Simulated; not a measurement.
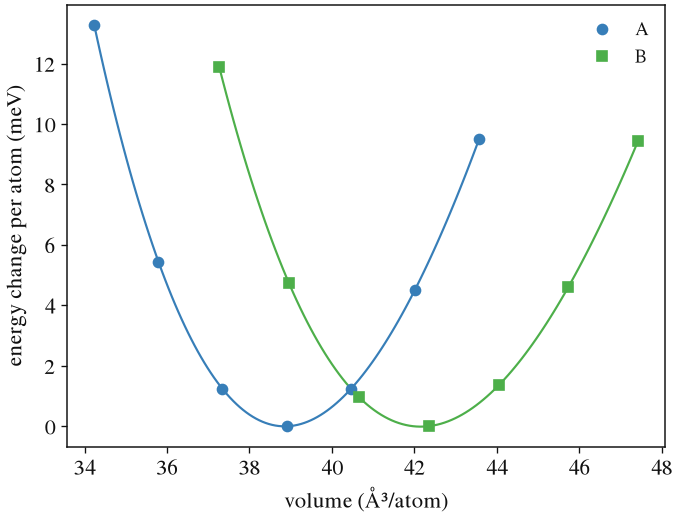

The figure compares two calculations of the energy against volume, each curve from its own zero. The first is for Na, space group Pm-3m (No. 221).

The cell holds 1 atom.

Calculation: plane-wave DFT, scalar-relativistic PAW made under PBE with cores redone for the functional, no dispersion; the given relaxed cell is scaled uniformly, energy at zero smearing counts from the unscaled cell, pressure at the given Fermi-Dirac smearing is positive in compression. Level: revPBE, no spin polarisation.

- wave cutoff: 420 eV
- smearing width: 0.1 eV
- k mesh: 10×10×10

In the second, the level changes from revPBE to PBEsol, each curve being scaled from that level's own relaxed cell. The second calculation uses k mesh 11×11×11.

Which of A and B is the second calculation, and what did the change do?

A. The equilibrium volume falls from 42.15 to 38.85 Å³/atom (−7.8 %) and the bulk modulus rises from 5.54 to 6.37 GPa (+15 %).

V0 and the bulk modulus come from third-order Birch–Murnaghan fits.

Wall time of the runs: PBEsol equation of state (7 runs), 0.57 to 0.63 s each; revPBE equation of state (7 runs), 0.57 to 1.4 s each. They ran on 2 threads of Arm Neoverse V1. The times give a sense of scale, and aren't a controlled comparison. The hosts were shared with other jobs. The program was a development build.
